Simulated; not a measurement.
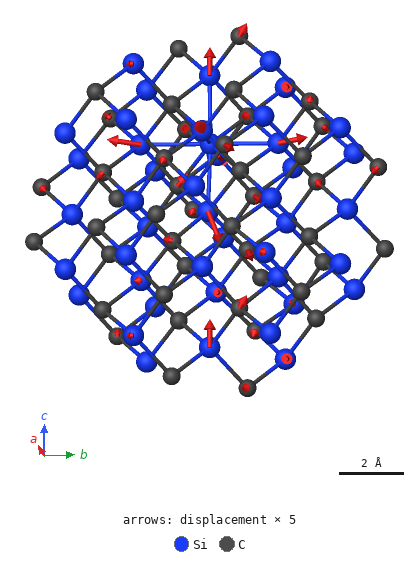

This is a relaxation of a defect cell of composition Si33C32 (cell charge +2). The starting structure is drawn; red arrows show the displacements, magnified 5 times.

Style: ball-and-stick. Shown: the atoms within 5.8 Å of the atom that moves most (axes of the cell of the calculation (origin shifted)), from a free direction.

Method: DFT, PBEsol, PAW, plane waves. Settings: plane-wave cutoff 420 eV; k-point mesh 1 × 1 × 1; mesh shifted by (0.25, 0.25, 0.25); no spin polarisation; atoms relaxed in a fixed cell; force threshold 0.03 eV/Å; at most 80 steps.

### Which element moves most?

Silicon: up to 0.23 Å, against 0.11 Å for carbon.

### What happened in the run?

The energy falls by 4.742 eV per cell of the calculation in 7 accepted moves (9 points after the start). Largest force component: 6.8 eV/Å at the start, 0.0098 eV/Å at the end. The line search rejected the trial steps at points 5, 7 of the run, counted from 0. The atom that moves furthest is a Si atom (0.23 Å along [0 1 −3]). Largest moves by element: Si 0.23 Å, C 0.11 Å. The lattice vectors keep their values. Near-neighbour distances that change, for instance: Si–Si 3.069 → 3.449 Å, Si–Si 3.089 → 3.448 Å, Si–Si 2.165 → 2.400 Å, Si–Si 2.147 → 2.363 Å. Bond angles that change, for instance: C–Si–C 110.6° → 96.3°, C–Si–C 110.1° → 96.2°, C–Si–C 109.5° → 96.2°.

Limits of the set-up: the cell is charged, on a uniform background, and energies carry no finite-size correction.

Cost: a run of the PBEsol relaxation behind this (65 atoms in its input) took 34 s of wall time on 7 threads of Arm Neoverse V2. Launch command: `dft run in.yaml --threads 7 --pin off --max-ram 13300MiB --runs-dir r --events-out ev --progress --plain`. The host was shared with other jobs. The program was a development build.
